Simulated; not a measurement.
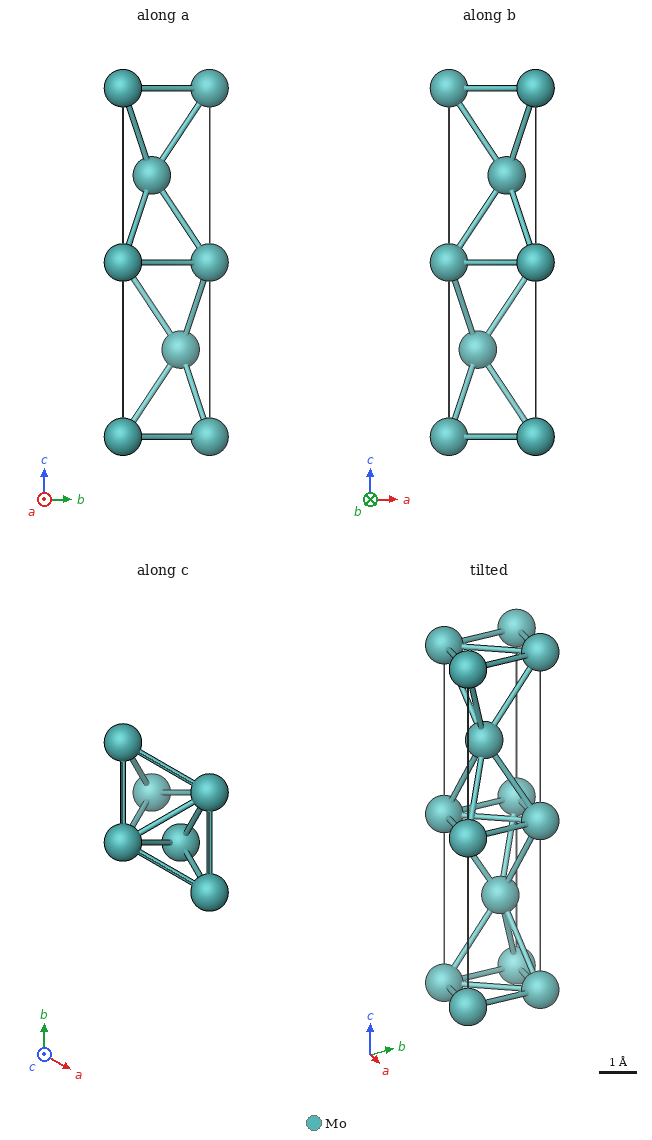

This ball-and-stick model is shown along the a axis, along the b axis, along the c axis and slightly off an axis. The parallelepiped is the conventional unit cell.

Lattice parameters: a = 2.743 Å, b = 2.743 Å, c = 9.562 Å, α = 90.00°, β = 90.00°, γ = 120.00°. Put a along x and b in the xy plane.

> Write down what is shown as a POSCAR file.

```
Mo
1.0
     2.743    0.000    0.000
    -1.372    2.376    0.000
     0.000    0.000    9.562
Mo
4
Direct
  0.0000 0.0000 0.0000
  0.3333 0.6667 0.2500
  0.0000 0.0000 0.5000
  0.6667 0.3333 0.7500
```

Provenance: a structure type filled with this element by a generator (whether the element takes this form wasn't checked). The picture shows the end point of a geometry optimisation with the program, DFT PBEsol, scalar-relativistic, plane waves, PAW.

Time and hardware: a run of the PBEsol cell relaxation behind this (4 atoms in its input) took 52 s of wall time on one thread of AMD EPYC 7R13 (Zen 3). The host was shared, so the time is rough. The program was a development build.
